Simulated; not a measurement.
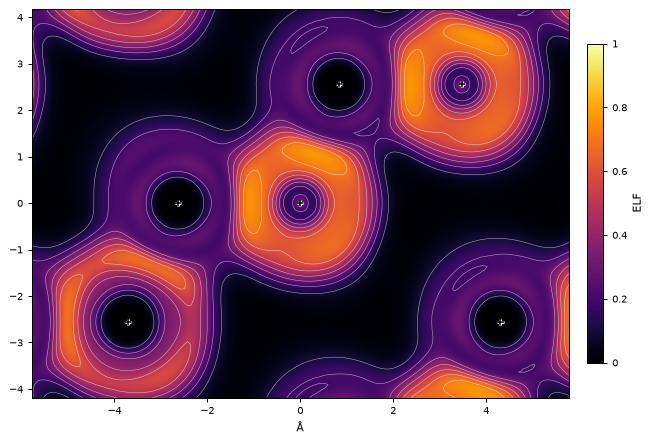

The electron localisation function on a plane through atoms (crosses mark nuclei in the plane).

These are results of DFT, r2SCAN, plane waves, PAW, not measurements.

Candidates:
A. AlGa3As4, a = 4.01 Å, b = 8.02 Å, c = 5.66 Å, α = 90.00°, β = 90.00°, γ = 90.00°. Space group Pmm2; started from the ordered alloy on zincblende lattice prototype, which need not be the ambient phase.
B. In3SbAs2, a = 4.43 Å, b = 4.43 Å, c = 10.86 Å, α = 90.00°, β = 90.00°, γ = 120.00°. Space group P3m1; started from the ordered alloy on zincblende lattice prototype, which need not be the ambient phase.

Q: Which candidate gave the map?

A: Candidate B: In3SbAs2 on the (110) plane of the conventional cell, which holds As, Sb and In. In–As (2.64 Å): the ELF peaks at about 0.75 between the atoms, as expected for localised, covalent bonding. In–Sb (2.77 Å): the ELF peaks at about 0.65 between the atoms.

Wall times: r2SCAN single point (6 atoms), 8.2 s on 4 threads of Intel Xeon Platinum 8259CL (Skylake/Cascade Lake); r2SCAN relaxation (8 atoms), 2.1 min on 4 threads of Intel Xeon at 2.5 GHz (Skylake/Cascade Lake). This isn't a like-for-like benchmark. The hosts were shared with other jobs. The program was a development build.
